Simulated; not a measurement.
# Density-of-states calculation of GaN

The run: density-of-states calculation of GaN (disordered cell, 14 atoms in the cell). Method and program: DFT PBE, scalar-relativistic, plane waves, PAW, no spin polarisation.

It belongs to a series of runs on one base structure; here: the last frame of the dynamics, relaxed.

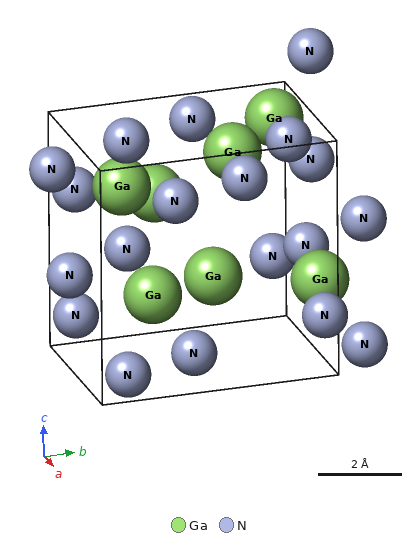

Fig. 1: The structure as given in the input (spheres-only view of the cell of the calculation, seen slightly off an axis; bonded neighbours outside the cell are drawn too).

Results in brief

| quantity | value |
| --- | --- |
| outcome | converged |
| electrons treated | 126 |
| free energy | −29168.3051 eV |
| Fermi energy | 8.720 eV |
| gap on the k-point mesh | 0.45 eV |
| pressure | 0.00 GPa |
| largest force (length of the vector) | 0.017 eV/Å |
| hardware | 2 threads of Intel Xeon @ 2.70GHz, 189 GiB of memory available, shared host |
| wall time | 2.9 min (CPU time 5.6 min) |
| peak memory | 1.2 GiB |

The input
```yaml
crystal:
  lattice:
    - [5.448967, -0.079386, -0.109183]
    - [-0.065622, 5.974675, 0.16643]
    - [-0.087096, 0.163012, 5.873214]
  atoms:
    - { symbol: Ga, position: [0.0902032906, 0.9347203204, 0.8779491676] }
    - { symbol: Ga, position: [0.6008784832, 0.5599015807, 0.3781652809] }
    - { symbol: Ga, position: [0.8257622951, 0.9618407463, 0.3702899796] }
    - { symbol: Ga, position: [0.0231928905, 0.4307128876, 0.168638025] }
    - { symbol: Ga, position: [0.5919250632, 0.6481056993, 0.8963655362] }
    - { symbol: Ga, position: [0.6446643254, 0.1673537918, 0.823602717] }
    - { symbol: Ga, position: [0.0978125204, 0.4256035237, 0.6224919385] }
    - { symbol: "N", position: [0.9017569726, 0.1319968669, 0.0885172132] }
    - { symbol: "N", position: [0.4646012521, 0.4333875431, 0.6812081692] }
    - { symbol: "N", position: [0.2505727267, 0.889035141, 0.3327456427] }
    - { symbol: "N", position: [0.404352651, 0.9969748359, 0.403653447] }
    - { symbol: "N", position: [0.9590643645, 0.6179462636, 0.8795995177] }
    - { symbol: "N", position: [0.4336998296, 0.9208435844, 0.8740173815] }
    - { symbol: "N", position: [0.9293904645, 0.1261945986, 0.6342566029] }
basis:
  ecutwfc: 420
kpoints:
  mp_grid: { grid: [6, 6, 6] }
hamiltonian:
  xc: pbe
scf:
  occupations: { method: gaussian, width: 0.02 }
  n_extra_bands: 8
output:
  forces: true
  stress: true
  eigenvalues: true
  populations: true
  dos:
    method: { smearing: { sigma: 0.1, scheme: gaussian } }
    projected: true
    de: 0.02
  write_density: true
  write_potential: true
  elf: true
  volumetric_format: npy
```

Run as:
```bash
dft run input.yaml --threads 2 --pin off --max-ram 5120MiB --backend cpu --events-out ev --progress --plain --runs-dir out
```

What the program printed
```
scf.n_extra_bands = 8 over 63 filled bands (N_el = 126.0): the run solves 71 bands
Engine: dft, x86_64-unknown-linux-gnu
Pseudopotentials: kind: paw
Pseudopotential: Ga, paw, valence charge 13, recommended cutoff 420 eV (normal), Ga.paw
Pseudopotential: N, paw, valence charge 5, recommended cutoff 420 eV (normal), N.paw
Functional definition: PBE
  parameter kappa = 0.804
  parameter beta = 0.06672455060314922
  exchange = pbe_x(kappa = kappa, mu = beta*pi^2/3)
  correlation = pbe_c(beta = beta)
Crystal: 14 atoms, lattice volume = 190.974 Å³
Basis set: ecut = 420 eV, 3743 PW (Γ), exchange–correlation on 80×80×80 points (8 copies of the dense FFT grid, shifted against one another)
Bands: 71, of which v1, the nominal top of the filled ones, is band 63 counted from 1 (62 counted from 0)
Symmetry: 1 space group operations
Space group: P1 (ITA 1), of the structure as read, at distance tolerance 5.8e-5 Å
k-points: 112 of 216 (time reversal used)
Non-local potential: Ga, projectors of the file, l = 0: 2, l = 1: 2, l = 2: 3, l = 3: 1
Non-local potential: N, projectors of the file, l = 0: 2, l = 1: 2, l = 2: 1
PAW form: soft (Blöchl's): semilocal exchange-correlation on the pseudo side does not see the compensation charge
PAW one-centre angular grid: Ga, 590 points (default); XC on 64 Gauss nodes
PAW one-centre angular grid: N, 110 points (default); XC on 64 Gauss nodes
Initial density: superposition of atomic densities (neutral atoms: chi_scale 0, normalization atom), corrected by the library's trained network
Initial wavefunctions: pseudopotential atomic-orbital guess
Functional: x = pbe(κ = 0.804, μ = 0.2195149727645171), c = pbe(β = 0.06672455060314922)
SCF iter   1: F=—  HF=-29168.327898 eV  |F-HF|=—  |Δ(HF+E_count)|=         —  Δρ=7.08e-3  dr2=1.30e-1  ethr=1.77e-3  ⟨swp⟩=6.1  Hψ=33423  notcnv=0  defer=1
preconditioner: auto → Resta (q_TF=auto, 2.546 Å⁻¹)  ε∞=5.7  [insulator: Δε(μ)=0.492 eV  Ē_g=13.883 eV  σ=0.020 eV  W_gap=1.00  n_scr=54 (ndim 8)  ℏωp=30.2 eV  f_vac=0.018  D(μ)=0.00/eV (n_scr^D=0)  ε∞_Penn≈5.7]
SCF iter   2: F=—  HF=-29168.308801 eV  |F-HF|=—  |Δ(HF+E_count)|=   1.91e-2  Δρ=3.48e-3  dr2=2.62e-2  ethr=1.03e-4  ⟨swp⟩=2.1  Hψ=16216  notcnv=0  defer=346
SCF iter   3: F=—  HF=-29168.305907 eV  |F-HF|=—  |Δ(HF+E_count)|=   2.89e-3  Δρ=1.73e-3  dr2=7.81e-3  ethr=2.08e-5  ⟨swp⟩=2.0  Hψ=15212  notcnv=0  defer=346
SCF iter   4: F=—  HF=-29168.305045 eV  |F-HF|=—  |Δ(HF+E_count)|=   8.62e-4  Δρ=6.01e-4  dr2=9.16e-4  ethr=6.20e-6  ⟨swp⟩=2.0  Hψ=15212  notcnv=0  defer=346
SCF iter   5: F=—  HF=-29168.305096 eV  |F-HF|=—  |Δ(HF+E_count)|=   5.12e-5  Δρ=2.87e-4  dr2=1.50e-4  ethr=7.27e-7  ⟨swp⟩=2.0  Hψ=14662  notcnv=0  defer=346
SCF iter   6: F=—  HF=-29168.305147 eV  |F-HF|=—  |Δ(HF+E_count)|=   5.08e-5  Δρ=1.39e-4  dr2=4.15e-5  ethr=1.19e-7  ⟨swp⟩=2.0  Hψ=14662  notcnv=0  defer=346
SCF iter   7: F=—  HF=-29168.305137 eV  |F-HF|=—  |Δ(HF+E_count)|=   9.28e-6  Δρ=4.63e-5  dr2=5.16e-6  ethr=3.30e-8  ⟨swp⟩=2.0  Hψ=14662  notcnv=0  defer=346
SCF iter   8: F=—  HF=-29168.305140 eV  |F-HF|=—  |Δ(HF+E_count)|=   2.72e-6  Δρ=2.49e-5  dr2=1.34e-6  ethr=4.09e-9  ⟨swp⟩=2.0  Hψ=14662  notcnv=0  defer=346
SCF iter   9: F=-29168.305141 eV  HF=-29168.305140 eV  |F-HF|=7.29e-8  |Δ(HF+E_count)|=   5.04e-7  Δρ=5.84e-6  dr2=8.50e-8  ethr=7.94e-11  ⟨swp⟩=12.0  Hψ=59479  notcnv=0
SCF 1 converged in 9 iterations: F = -29168.305141 eV  dr2 = 8.50e-8
  greatest PAW one-centre occupation: 0.996 electrons in one spin orbital (limit 2), on the Ga atom at site 5 (counted from 0), in its partial waves of l = 2
SCF converged after 9 iterations
Free energy (F): -29168.305141 eV
Harris-Foulkes:  -29168.305140 eV  (|F-HF|=7.29e-8)
Internal energy: -29168.305141 eV  (E = F + TS)
E sigma→0 (E₀):  -29168.305141 eV
Fermi energy:    8.719899 eV
--- Per-component energies (eV) ---
  E_band       = -338.553803
  E_kinetic    = 1707.241921
  E_local      = -15205.996803  (includes V_loc(G=0)·N_el)
  E_nonlocal   = 3310.576752
  E_hartree    = 6905.929590
  E_xc         = -893.888678
  E_vxc        = -927.178195  (∫ρ·V_xc dr)
  E_paw        = -14825.806108  (= ΣΔE_a)
  E_vpaw       = -3035.050233  (= ΣTr[D̂ρ^β])
  E_aug_tail   = -0.000107  (compensation charges beyond the density's cutoff)
  E_ewald      = -10166.361707
  E_smearing   = -0.000000  (= −TS)
  E_closure    = 0.000000  (closes the sum)
  Σ components = -29168.305141   (vs F -29168.305141, Δ=0.00e0)
--- Forces (eV/Å), atoms counted from 1 ---
  atom   1  Ga    -0.00151539     0.00405817     0.00178583
  atom   2  Ga     0.00075205    -0.00194851    -0.00122038
  atom   3  Ga    -0.00648523     0.00523824     0.00130077
  atom   4  Ga    -0.00238513    -0.00663424     0.00195277
  atom   5  Ga    -0.00875120     0.00538060     0.00903704
  atom   6  Ga     0.00178553    -0.00666684    -0.00189399
  atom   7  Ga     0.00214174    -0.00431839     0.00204273
  atom   8  N      0.00731991     0.00862936    -0.00085788
  atom   9  N     -0.00936445     0.00050556    -0.01351952
  atom  10  N     -0.00199017    -0.01020945    -0.01060090
  atom  11  N     -0.00193556     0.00657369     0.01131334
  atom  12  N      0.01524037    -0.00501454     0.00693732
  atom  13  N      0.00299019    -0.00026816    -0.00682136
  atom  14  N      0.00232144     0.00469543     0.00051517
  max |Σ_I F_I| component: 1.24e-4 eV/Å
--- Stress (GPa, compression-positive) ---
       -0.015158      -0.005425       0.012160
       -0.005427       0.012680       0.014256
        0.012160       0.014256       0.006343
  P = ⅓ Tr σ = 0.0013 GPa (0.013 kbar)
--- Band table (eV; the first three rows and the last of 112) ---
  k-point 0: bands = ["-15.1461", "-7.8463", "-7.4261", "-7.3090", "-7.1748", "-7.1312", "-6.3578", "-6.3074", "-6.2976", "-6.2694", "-6.2387", "-6.1998", "-6.1945", "-6.1617", "-6.1559", "-6.1365", "-6.1105", "-6.0982", "-6.0792", "-6.0471", "-6.0331", "-6.0055", "-5.9713", "-5.9559", "-5.9487", "-5.9362", "-5.9258", "-5.8965", "-5.8518", "-5.8357", "-5.7964", "-5.7693", "-5.7491", "-5.7199", "-5.6908", "-5.6122", "-5.5947", "-4.7650", "-4.4114", "-3.9607", "-3.7947", "-1.8873", "0.1289", "0.5877", "0.9404", "1.2315", "1.4240", "2.1148", "2.8885", "3.1223", "3.3292", "3.9014", "4.3146", "4.7969", "4.9183", "5.3450", "5.7289", "6.3043", "6.6124", "6.9046", "7.2877", "7.6295", "7.7344", "9.1974", "9.9791", "10.1665", "11.0682", "11.3144", "11.7143", "12.7586", "12.8102"]
  k-point 1: bands = ["-15.1458", "-7.8277", "-7.4214", "-7.3117", "-7.1756", "-7.1363", "-6.3571", "-6.3068", "-6.2963", "-6.2611", "-6.2331", "-6.2064", "-6.1909", "-6.1673", "-6.1575", "-6.1370", "-6.1076", "-6.1001", "-6.0799", "-6.0444", "-6.0361", "-6.0058", "-5.9733", "-5.9581", "-5.9517", "-5.9386", "-5.9271", "-5.8987", "-5.8756", "-5.8135", "-5.7919", "-5.7705", "-5.7482", "-5.7200", "-5.6903", "-5.6047", "-5.5914", "-4.7701", "-4.4092", "-4.0057", "-3.8403", "-1.8807", "0.1580", "0.6789", "0.9497", "1.1952", "1.5186", "2.1301", "2.6154", "3.2770", "3.4034", "3.8391", "4.2457", "4.8277", "5.0091", "5.5121", "5.7064", "6.2798", "6.5178", "6.7092", "7.2810", "7.6168", "7.8612", "9.2447", "9.9152", "10.0966", "10.7361", "11.4342", "12.1013", "12.5678", "13.0278"]
  k-point 2: bands = ["-15.1451", "-7.7880", "-7.4104", "-7.3208", "-7.1788", "-7.1448", "-6.3572", "-6.3038", "-6.2947", "-6.2432", "-6.2241", "-6.2138", "-6.1907", "-6.1739", "-6.1529", "-6.1399", "-6.1052", "-6.1020", "-6.0820", "-6.0434", "-6.0402", "-6.0095", "-5.9741", "-5.9664", "-5.9587", "-5.9423", "-5.9296", "-5.9057", "-5.8940", "-5.8037", "-5.7839", "-5.7671", "-5.7463", "-5.7197", "-5.6868", "-5.5978", "-5.5726", "-4.7856", "-4.4066", "-4.1168", "-3.8954", "-1.8658", "0.1649", "0.7750", "0.9917", "1.2584", "1.6677", "2.1761", "2.4413", "3.2194", "3.4758", "3.8751", "4.1926", "4.7806", "5.0950", "5.5819", "5.7553", "6.0253", "6.5888", "6.6547", "7.1299", "7.6639", "8.1625", "9.1126", "9.4594", "10.2579", "10.7315", "11.4657", "12.1689", "12.6718", "13.1318"]
  k-point 111: bands = ["-15.1379", "-7.5047", "-7.4530", "-7.2635", "-7.2316", "-7.1772", "-6.3520", "-6.3136", "-6.2919", "-6.2586", "-6.2312", "-6.2053", "-6.1882", "-6.1842", "-6.1460", "-6.1404", "-6.0929", "-6.0869", "-6.0767", "-6.0678", "-6.0357", "-6.0299", "-6.0170", "-5.9769", "-5.9570", "-5.9406", "-5.9237", "-5.8821", "-5.8432", "-5.8196", "-5.7757", "-5.7540", "-5.7435", "-5.7209", "-5.6927", "-5.5848", "-5.0695", "-4.9890", "-4.8289", "-4.5609", "-4.3603", "-1.7724", "0.1761", "0.8339", "1.0325", "1.4383", "1.8320", "2.4455", "2.9667", "3.4403", "3.9300", "4.4018", "4.6017", "5.1084", "5.2336", "5.2908", "5.6001", "5.6952", "5.9130", "5.9595", "6.9855", "7.4532", "8.3195", "9.2963", "9.6458", "10.2165", "10.6293", "11.3250", "12.2680", "12.6561", "12.7802"]
--- Löwdin populations: 14 sites ---
  site symbol       q [e]
     0     Ga     12.2527
     1     Ga     12.8184
     2     Ga     12.5155
     3     Ga     12.5949
     4     Ga     12.3667
     5     Ga     12.2416
     6     Ga     12.4413
     7      N      5.7038
     8      N      5.6806
     9      N      4.9553
    10      N      4.9169
    11      N      5.6801
    12      N      5.7478
    13      N      5.7311
  spilling = 0.002803 (of n_electrons = 126.000000)
```

File populations.tsv
```
# site	symbol	l	j	q
# orbitals = lowdin
# n_electrons = 126.000000
# spilling = 0.002803
0	Ga	0_4S	-	0.850787
0	Ga	1_4P	-	1.423194
0	Ga	2_3D	-	9.978745
1	Ga	0_4S	-	1.240677
1	Ga	1_4P	-	1.591511
1	Ga	2_3D	-	9.986260
2	Ga	0_4S	-	1.055264
2	Ga	1_4P	-	1.479613
2	Ga	2_3D	-	9.980636
3	Ga	0_4S	-	1.097460
3	Ga	1_4P	-	1.514643
3	Ga	2_3D	-	9.982766
4	Ga	0_4S	-	0.894717
4	Ga	1_4P	-	1.495018
4	Ga	2_3D	-	9.977000
5	Ga	0_4S	-	0.839738
5	Ga	1_4P	-	1.423800
5	Ga	2_3D	-	9.978064
6	Ga	0_4S	-	0.958262
6	Ga	1_4P	-	1.499451
6	Ga	2_3D	-	9.983577
7	N	0_2S	-	1.481546
7	N	1_2P	-	4.222259
8	N	0_2S	-	1.474427
8	N	1_2P	-	4.206214
9	N	0_2S	-	1.478276
9	N	1_2P	-	3.477053
10	N	0_2S	-	1.481690
10	N	1_2P	-	3.435171
11	N	0_2S	-	1.484528
11	N	1_2P	-	4.195545
12	N	0_2S	-	1.411855
12	N	1_2P	-	4.335925
13	N	0_2S	-	1.447224
13	N	1_2P	-	4.283905
```

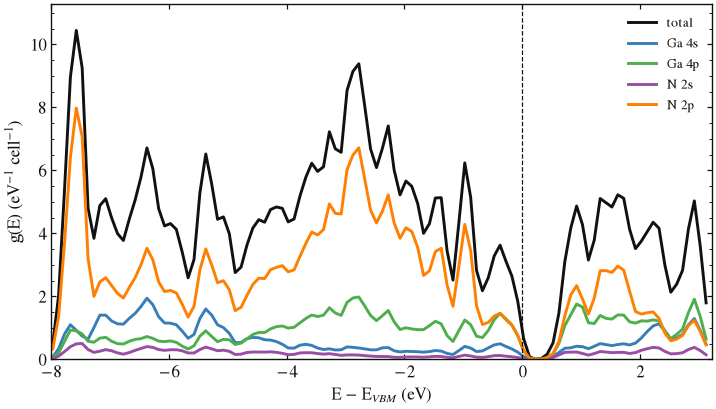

Fig. 2: Density of states (projected on Löwdin-orthogonalised atomic shells), with energies from the valence-band top. There is a gap of 0.45 eV on the k-point mesh.

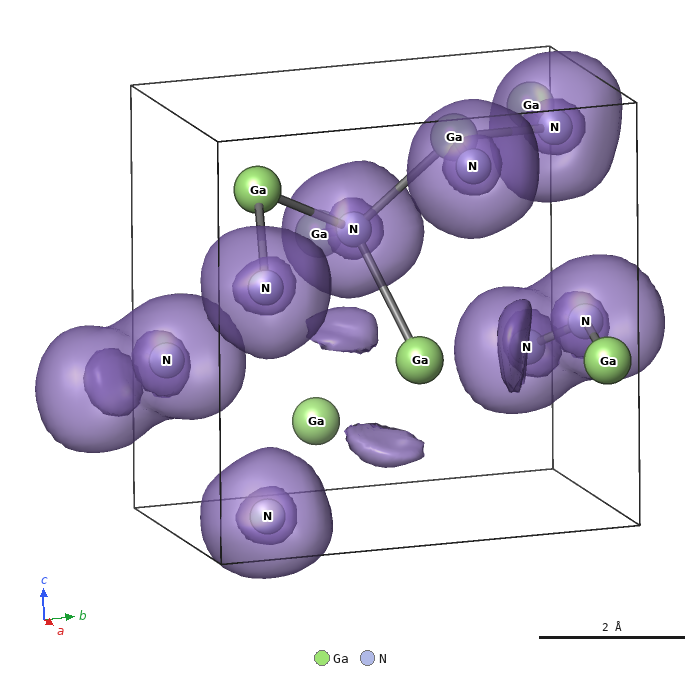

Fig. 3: Isosurface of the ELF at 0.65 (purple), seen slightly off an axis. Only the valence region is drawn (cores and ρ < 0.01 e/Å³ removed). Sticks mark near contacts. The outline is the calculation cell. Values along some short contacts: N–N (1.13 Å): the ELF peaks at about 0.85 between the atoms (inside overlapping PAW spheres, so only a guide); a multiple bond by its length, whose ELF region spreads away from the axis. Ga–N (1.86 Å): the ELF is about 0.50 at the midpoint. The fields are those of the smooth PAW valence density.

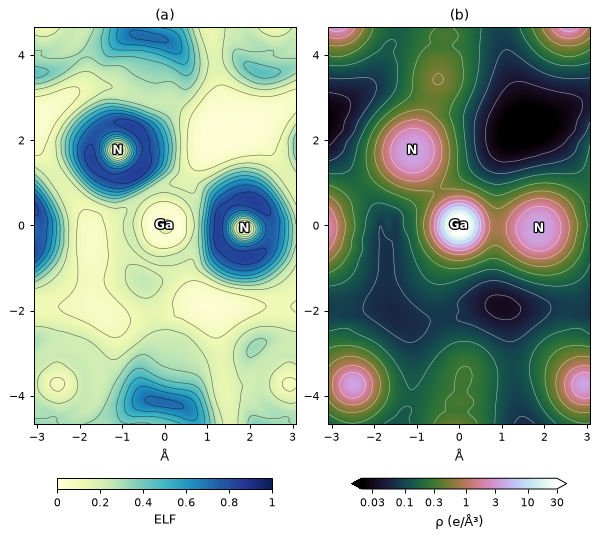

Fig. 4: (a) ELF; (b) valence charge density (pseudo) on the (011̄) plane of the calculation cell. Atoms in the plane: Ga and N. Ga–N (1.88 Å): ρ at the midpoint is about 0.86 e/Å³; the ELF is about 0.50 at the midpoint. Ga–N (2.07 Å): the density is about 0.58 e/Å³ at the midpoint; the ELF is about 0.40 at the midpoint. Away from the nuclei the density in this plane falls to 0.01 e/Å³ at its lowest.
